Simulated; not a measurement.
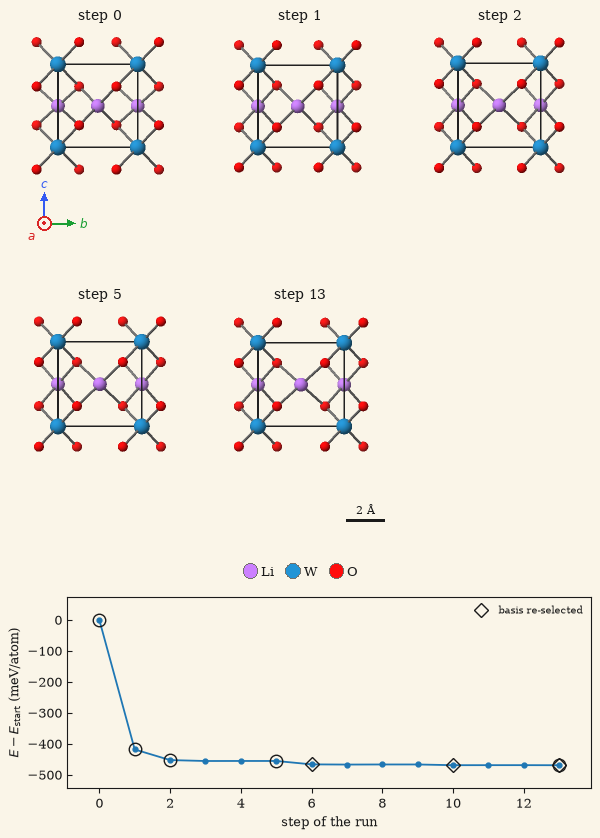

Frames of a relaxation of solid Li2WO4 (built on the Cu2HgI4-111 type type), marked on the history of the run. A ball-and-stick model of the cell of the calculation, seen along the a axis.

The calculation used DFT, PBEsol, plane waves, PAW. (plane-wave cutoff 420 eV; k-point mesh 6 × 6 × 6; occupations fermi dirac; smearing width 0.03 eV; no spin polarisation; cell and atoms relaxed; force threshold 0.01 eV/Å; at most 120 steps)

Describe the path.

Answer. After 10 accepted moves (13 points after the start) the energy has fallen by 469 meV per atom. The largest force component goes from 4 to 0.0061 eV/Å. Pressure: −19.57 GPa at the start and 0.02 GPa at the end. The SCF was repeated 3 times at an unchanged geometry on a basis and grid sized afresh for the cell, which shifted the energy by 11.0 meV per atom at most. The largest moves relative to the cell, 0.31 Å, are those of O atoms. Li and W stay in place. The volume changes by +17.7 %, with a = b 4.219 → 4.563 Å (+8.2 %), c 4.396 → 4.420 Å (+0.6 %). Among the contacts that change: O–W 1.977 → 1.785 Å, Li–O 1.812 → 1.986 Å. Bond angles that change, for instance: O–Li–O 103.2° → 118.8°, O–Li–O 114.2° → 100.5°, Li–O–W 106.9° → 114.7°. The space group stays P-42m (No. 111). The run took 27 s on 4 threads of Arm Neoverse V2 (shared host), peak memory 0.41 GiB. Energy changes below include the shifts from bases selected anew. From step 0 to 1: O atoms move most (0.20 Å), volume −1.7 %, energy −418 meV per atom. From step 1 to 2: O atoms move most (0.06 Å), volume +10.7 %, energy −34.3 meV per atom. From step 2 to 5: O atoms move most (0.02 Å), volume +3.6 %, energy −2.9 meV per atom. From step 5 to 13: O atoms move most (0.03 Å), volume +4.3 %, energy −13.8 meV per atom.
